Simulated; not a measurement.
System: Ta.

Computed with an electronic-structure code: a formula put on the sites of a structure type, uncorrected energy per atom over the elements' standard states (H N O F Cl as gases), plane-wave PAW DFT, cell and atoms relaxed at 0 K and 0 GPa, spin start parallel or as listed, metals to 4 meV/atom. Level: r2SCAN, no spin polarisation.

wave cutoff 500 eV.

The names give the starting types; a cell can relax into another structure.

Describe the result: the energy above the element's standard state of each starting structure type. The cases: simple hexagonal; beta-tungsten (A15); black phosphorus type.

The lowest is beta-tungsten (A15), at 0.017 eV/atom; the next, black phosphorus type, is 0.405 eV/atom higher. In rising order: beta-tungsten (A15) (0.017), black phosphorus type (0.422), simple hexagonal (0.703), in eV/atom. The volume per atom, in Å³, is 19.47 for simple hexagonal, 18.50 for beta-tungsten (A15) and 18.83 for black phosphorus type. The final space group number is 191 for simple hexagonal, 223 for beta-tungsten (A15) and 69 for black phosphorus type.

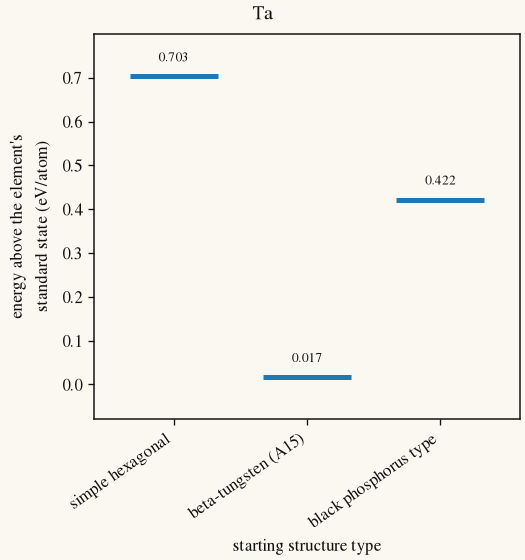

Run times: 3 timed runs behind this (r2SCAN cell relaxation) took 28 s to 2.4 min of wall time each, on 1 to 4 threads (processor not recorded). The program was a development build.
